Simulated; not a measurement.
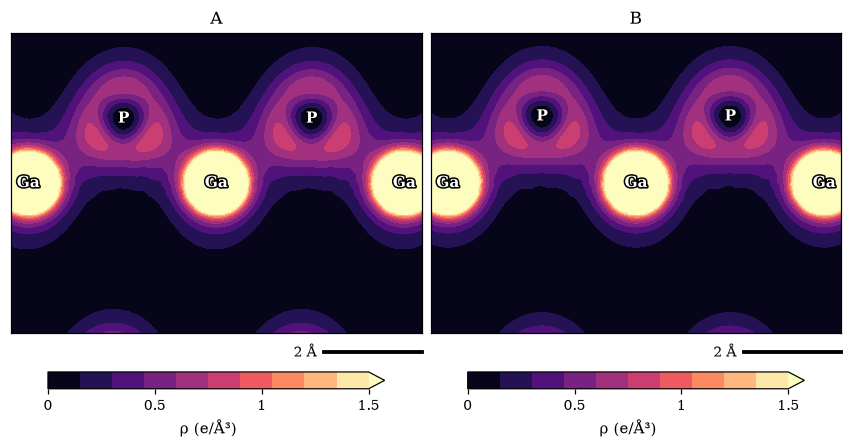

GaP. The valence charge density (pseudo) of two cells that differ in size and shape, on the (011̄) plane of each (indices in the axes of the calculation cell), at one length scale and on one colour scale: B has 20.2 Å³ an atom and A 19.3.

Computed with an electronic-structure code, DFT, PBE, plane waves, PAW.

In a PAW calculation such maps are meaningful between the atoms, not at the nuclei.

What does the compression do to the bonding and the properties?

From the larger cell to the smaller, the shortest Ga–P contact goes from 2.36 to 2.32 Å, and the density at its midpoint from 0.55 to 0.59 e/Å³; the pressure goes from 2.5 to 7 GPa; the Kohn–Sham gap goes from 1.6 eV to 1.3 eV.

Timing: of two timed runs behind this (PBE single point), the shorter took 1 s of wall time and the longer 1.9 s, on 2 threads of AMD EPYC 7R13 (Zen 3). Shared hosts; development build.
